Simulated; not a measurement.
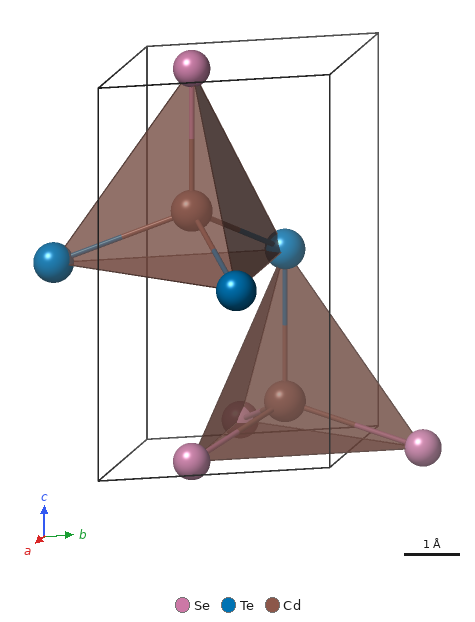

**Figure 1.** The structure (polyhedral view of the cell of the calculation, seen slightly off an axis; polyhedra are completed across the faces of the cell).

## Single-point calculation of Cd$_{2}$TeSe

System: Cd$_{2}$TeSe (P3m1, 4 atoms in the cell).
Method: DFT, HSE06, plane waves, PAW.

The structure was built on a prototype by a generator; it need not be a known phase. The geometry comes from this level: r2SCAN. It belongs to a series of runs on one base structure; here: magnetization.initial_magnetization = 6.0.

### Input
```yaml
crystal:
  lattice:
    - [4.4889654527, 0.0, 0.0]
    - [-2.2444827263, 3.8875581187, 0.0]
    - [0.0, 0.0, 7.3410887503]
  atoms:
    - { symbol: Se, position: [0.6666666667, 0.3333333333, 0.0029840392] }
    - { symbol: Te, position: [0.3333333333, 0.6666666667, 0.4967301351] }
    - { symbol: Cd, position: [0.6666666667, 0.3333333333, 0.6409874056] }
    - { symbol: Cd, position: [0.3333333333, 0.6666666667, 0.1092984201] }
kpoints:
  mp_grid: { grid: [6, 6, 2] }
hamiltonian:
  xc: hse06
scf:
  occupations: { method: fixed }
  n_extra_bands: 5
  max_iter: 56
output:
  forces: true
  stress: true
  eigenvalues: true
magnetization:
  spin_polarized: true
  initial_magnetization: 6.0
```

Launched with:
```bash
dft run input.yaml --threads 4 --pin off --max-ram 3686MiB --backend cpu --events-out ev --progress --plain --runs-dir out
```

### Output
```
Error: inconsistent input (scf.occupations.method, magnetization): a σ = 0 step fill (method: fixed, or a smearing width below the step floor) with no hard lock on the total moment puts the same N_el/2 bands in each spin channel, which gives a total moment of zero, but the starting moments sum to +6.0000 μB; make the starting moments (crystal.atoms[].spin / magnetization.per_species / magnetization.initial_magnetization) sum to zero, or set magnetization.spin_locking.lock_magnetization: hard with an even integer magnetization.initial_magnetization, or use a smearing method with a finite width, such as fermi_dirac
```

### Outcome

| quantity | value |
| --- | --- |
| outcome | refused by the program |
| space group (tolerance 0.01 Å) | P3m1 (156) |
| hardware | 4 threads of Arm Neoverse V2, 112 GiB of memory available, shared host |

### What went wrong

Settings chosen away from the usual ones: magnetization.initial_magnetization = 6.0. The program refused the input: “inconsistent input (scf.occupations.method, magnetization): a σ = 0 step fill (method: fixed, or a smearing width below the step floor) with no hard lock on the total moment puts the same N_el/2 bands in each spin channel, which gives a total moment of zero, but the starting moments sum to +6.0000 μB …”

The run behind this (4 atoms in its input) lasted 0.56 s of wall time on 4 threads of Arm Neoverse V2. The machine was shared with other jobs. The program was a development build.
